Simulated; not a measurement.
SiTe₂ (slab)

Input file:

```
crystal:
  lattice:
    - [3.7523371651, 0.0, 0.0]
    - [-1.8761685825, 3.2496193085, 0.0]
    - [0.0, 0.0, 32.0]
  atoms:
    - { symbol: Si, position: [0.0, 0.0, 0.5] }
    - { symbol: Te, position: [0.3333333333, 0.6666666667, 0.5507439221] }
    - { symbol: Te, position: [0.6666666667, 0.3333333333, 0.4492560779] }
  periodic: [true, true, false]
basis:
  ecutwfc: 420
kpoints:
  mp_grid: { grid: [6, 6, 1] }
  band_path:
    path:
      - [0, 0, 0]
      - [0.5, 0, 0]
      - [0.3333333333333, 0.3333333333333, 0]
      - [0, 0, 0]
    npoints: 3
hamiltonian:
  xc: hse06
  dispersion: d3bj
scf:
  occupations: { method: gaussian, width: 0.1 }
output:
  forces: true
  stress: true
  eigenvalues: true
  populations: true
  write_density: true
  write_potential: true
  elf: true
  volumetric_format: npy
```

Run with:

```sh
dft run input.yaml --threads 1 --pin off --max-ram 2560MiB --backend cpu --events-out ev --progress --plain --runs-dir out
```

Not relaxed (largest force component 0.5 eV/Å).

Theory: DFT HSE06+D3(BJ), scalar-relativistic, plane waves, PAW.

### What will maps of the valence pseudo-density and electron localisation function show?

Si–Te (2.71 Å): the density is about 0.44 e/Å³ at the midpoint; the ELF peaks at about 0.85 between the atoms.

### Does the calculation give a band gap?

It has no gap at the Fermi level at this level of theory.

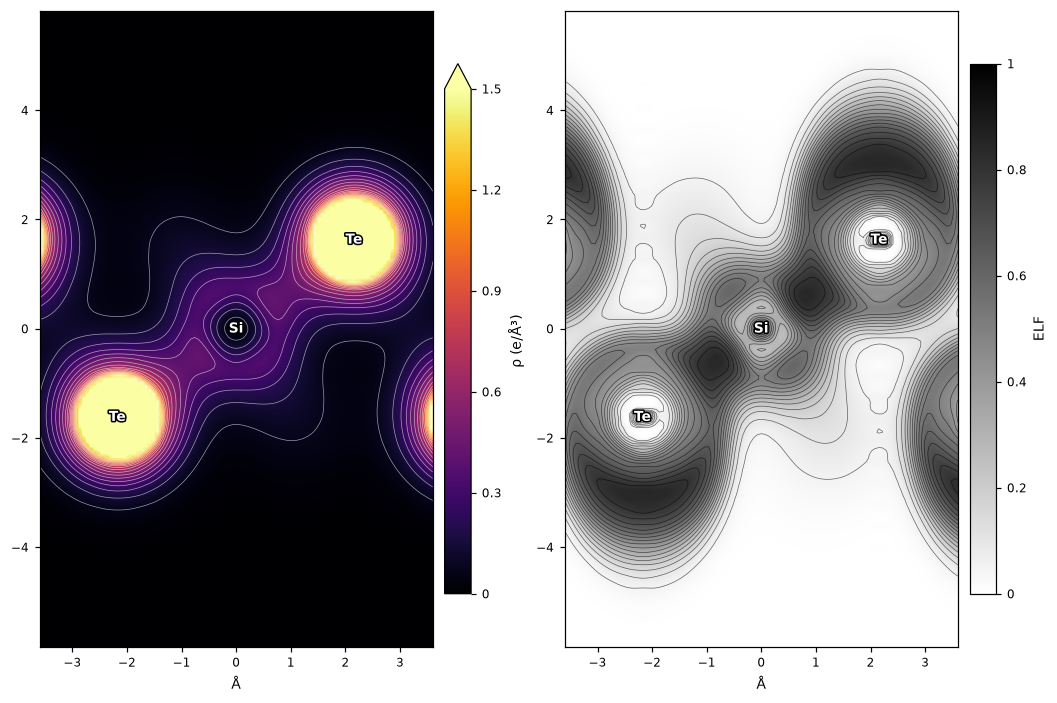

Computed valence pseudo-density and electron localisation function on the (110) plane of the calculation cell, a cut from vacuum to vacuum, in this order. 

The density is the valence pseudo-density of a PAW calculation; it isn't the true density close to the nuclei.

The HSE06+D3(BJ) single point behind this (3 atoms in its input) took 13 min of wall time on one thread of Arm Neoverse V2, with a peak memory of 2.1 GiB. The host was shared, and the program was a development build.
